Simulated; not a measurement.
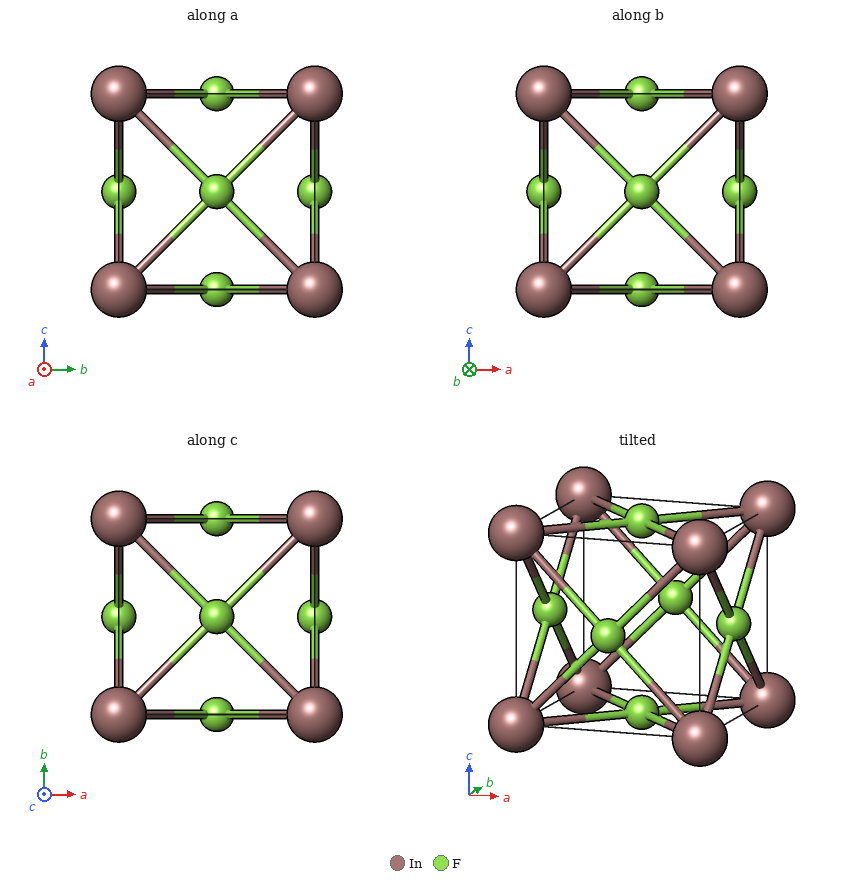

Ball-and-stick representation of a periodic structure, projected along the a axis, along the b axis, along the c axis and slightly off an axis. Thin lines show the conventional unit cell, with boundary atoms drawn in all their periodic places.

Lattice parameters: a = 3.467 Å, b = 3.467 Å, c = 3.467 Å, α = 90.00°, β = 90.00°, γ = 90.00°.

Q: Reconstruct the structure as a table of Wyckoff sites.

A: Space group Pm-3m (No. 221).
| atom | site | x | y | z |
| --- | --- | --- | --- | --- |
| In | 1a | 0.0000 | 0.0000 | 0.0000 |
| F | 3c | 0.0000 | 0.5000 | 0.5000 |

It goes back to a structure type filled with these elements by a generator (whether the compound takes this form wasn't checked). Earlier steps of the study may have refined or changed the cell and positions. A calculation with the program used it as input.

The PBE single point behind this (8 atoms in its input) needed 4.4 s on one thread of Intel Xeon 6975P-C (Granite Rapids), with a peak memory of 0.42 GiB. The host was shared, so the time is rough. The program was a development build.
